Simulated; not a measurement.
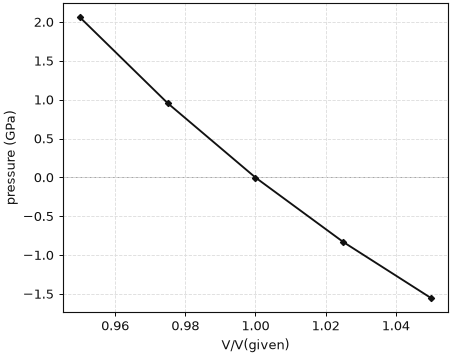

Pressure against V/V(given) for GaBi, space group F-43m (No. 216) (cell built by us, not taken from a database).

V(given) is 33.58 Å³/atom.

The pressure falls from 2.058 GPa at V/V(given) 0.950 to −1.552 GPa at 1.050, and changes sign near 1.000. The volume at zero pressure from a fit of the pressures is 33.6 Å³/atom. The bulk modulus from that fit is 35.8 GPa.

Computed with an electronic-structure code: periodic Kohn-Sham DFT of a crystal at fixed atoms, scaled to the stated factor times the given cell; pressure positive in compression. Level: PBE, no spin-orbit coupling.

```tsv
setting	value
method	frozen-core PAW
relativity	scalar
k mesh	10×10×10
occupations	Fermi–Dirac
smearing width	0.03 eV
wave cutoff	420 eV
PAW set	soft_2
```

Structure:
```
CELL_PARAMETERS angstrom
0.00000 3.22637 3.22637
3.22637 0.00000 3.22637
3.22637 3.22637 0.00000
ATOMIC_POSITIONS crystal
Ga 0.00000 0.00000 0.00000
Bi 0.25000 0.25000 0.25000
```

Note: no spin-orbit coupling on heavy atoms.

Input of one of the runs behind the figure:
```
crystal:
  lattice:
    - [0.0, 3.2263669574, 3.2263669574]
    - [3.2263669574, 0.0, 3.2263669574]
    - [3.2263669574, 3.2263669574, 0.0]
  atoms:
    - { symbol: Ga, position: [0.0, 0.0, 0.0] }
    - { symbol: Bi, position: [0.25, 0.25, 0.25] }
kpoints:
  mp_grid: { grid: [10, 10, 10] }
  band_path:
    path:
      - [0.0, 0.0, 0.0]
      - [-0.5, -0.5, 0.0]
      - [-0.375, -0.375, 0.25]
      - [-0.375, 0.0, 0.375]
      - [0.0, 0.0, 0.0]
      - [0.0, 0.0, 0.5]
      - [-0.5, -0.25, 0.25]
      - [-0.5, -0.5, 0.0]
    npoints: 8
scf:
  occupations: { method: fermi_dirac, width: 0.03 }
hamiltonian:
  xc: pbe
  pseudopotentials: { kind: paw }
output:
  forces: true
  stress: true
  eigenvalues: true
  efg: { contact_densities: true }
  populations: true
  bader: true
  dos: { projected: true, de: 0.2, e_range: [-14, 8] }
```

Timing: 5 timed runs behind this (inputs of 2 atoms) needed 7.9 to 29 s of wall time each (median 9.1 s), on one thread (processor not recorded). The program was a development build.
